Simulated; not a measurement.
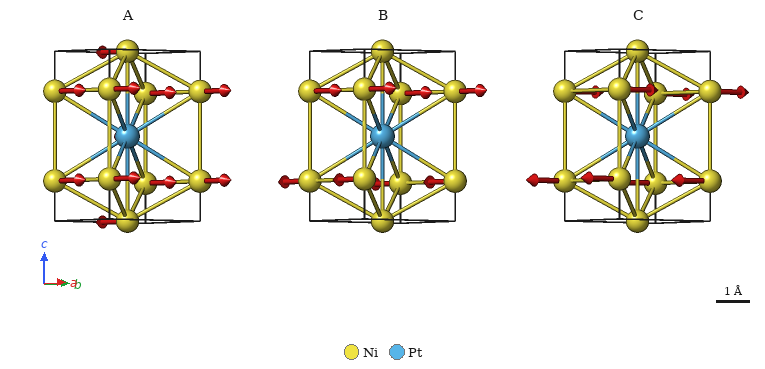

Modes of crystalline Ni$_{3}$Pt (a generated structure), space group Pmmm (No. 47), at the zone centre. The red arrows are the displacements of the atoms (eigenvector over the root of the mass), of arbitrary overall length and sign. The picture is a ball-and-stick view of the cell of the calculation, seen from a free direction.

The calculation used DFT PBE, scalar-relativistic, plane waves, PAW.

The frequencies depend somewhat on the k-mesh and the smearing.

> Give the symmetry species and the selection rules of each.

A is B₃u, infrared-active by symmetry (187 cm⁻¹). B is B₂g, Raman-active by symmetry (155 cm⁻¹). C is B₃g, Raman-active by symmetry (199 cm⁻¹). The crystal has a centre of inversion, so no mode is both. In a metal the free carriers screen the infrared response.

Run time: a run of the PBE phonon calculation behind this took 12 min of wall time on 4 threads of Arm Neoverse V2, with a peak memory of 5 GiB. The host was shared, and the program was a development build.
